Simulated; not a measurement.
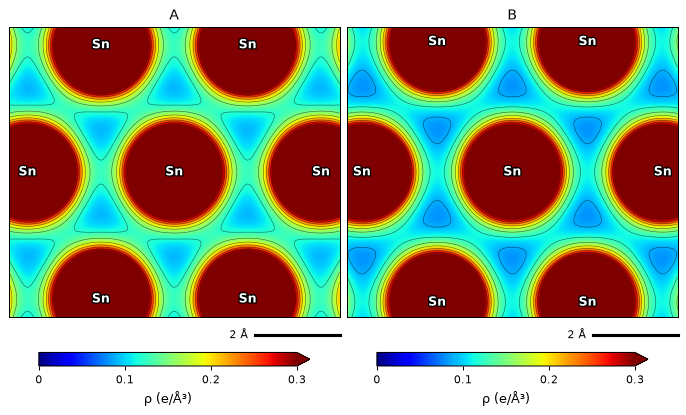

Sn. The valence pseudo-density of two cells that differ in size, on the (001) plane of each (indices in the axes of the calculation cell), at one length scale and on one colour scale; one has 29.6 and the other 31.9 Å³ an atom.

Level of theory: DFT, revPBE, plane waves (420 eV) with PAW, scalar-relativistic.

The larger cell:

```xyz
4
Lattice="3.5457 0.0000 0.0000 -1.7729 3.0707 0.0000 0.0000 0.0000 11.7062" Properties=species:S:1:pos:R:3 pbc="T T T"
Sn    0.0000    0.0000    0.0000
Sn    0.0000    0.0000    5.8531
Sn    0.0000    2.0471    2.9266
Sn    1.7729    1.0236    8.7797
```

The smaller cell: a = 3.459 Å, b = 3.459 Å, c = 11.421 Å, α = 90.00°, β = 90.00°, γ = 120.00°.

Q: Which is the denser cell? Describe the effect of the change.

A: Panel A is the smaller cell, by 7 % in volume. From the larger cell to the smaller, the shortest Sn–Sn contact goes from 3.55 to 3.46 Å, and the density at its midpoint from 0.11 to 0.13 e/Å³; the pressure goes from −3.7 to −1.4 GPa.

Cost: of two timed runs behind this (revPBE equation of state; inputs of 4 atoms), the shorter needed 3.9 s of wall time and the longer 4.1 s, on 2 threads (processor not recorded). The program was a development build.
